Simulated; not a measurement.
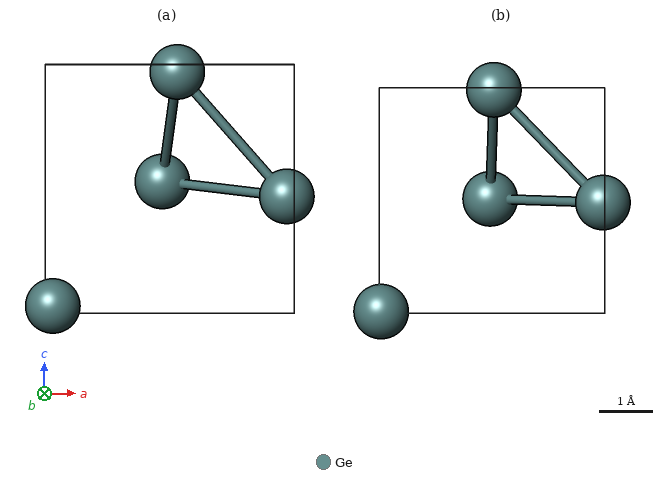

The structure of solid Ge (built on the N_198 type) (coarse preliminary run) before (left) and after (right) a relaxation, at one scale.

A ball-and-stick model of the cell of the calculation, seen along the b axis.

Case: N type (P2_13, No. 198).

The calculation used DFT PBE, scalar-relativistic, plane waves, PAW. Settings: plane-wave cutoff 420 eV; k-point mesh 4 × 4 × 4; occupations gaussian; smearing width 0.1 eV; no spin polarisation; cell and atoms relaxed; force threshold 0.04 eV/Å; at most 70 steps.

> Summarise the run.

Over 6 accepted moves (8 points after the start) the energy falls by 259 meV per atom. Largest force component: 0.17 eV/Å at the start, 0.016 eV/Å at the end. The pressure goes from −10.01 to −0.01 GPa. The line search rejected the trial step at point 6 of the run, counted from 0. At 1 point the geometry stayed and the basis and grid were re-selected for the new cell (energy shift of 1.1 meV per atom at most each time). The largest moves relative to the cell, 0.16 Å, are those of Ge atoms. The drawn cell changes as follows: a = b = c 4.735 → 4.289 Å (−9.4 %); the volume changes by −25.7 %. Among the contacts that change: Ge–Ge 3.566 → 3.084 Å, Ge–Ge 3.167 → 2.984 Å. The space group stays P2_13 (No. 198).

Time and hardware: the PBE cell relaxation behind this (4 atoms in its input) took 26 s (wall time) on one thread (processor not recorded). The program was a development build.
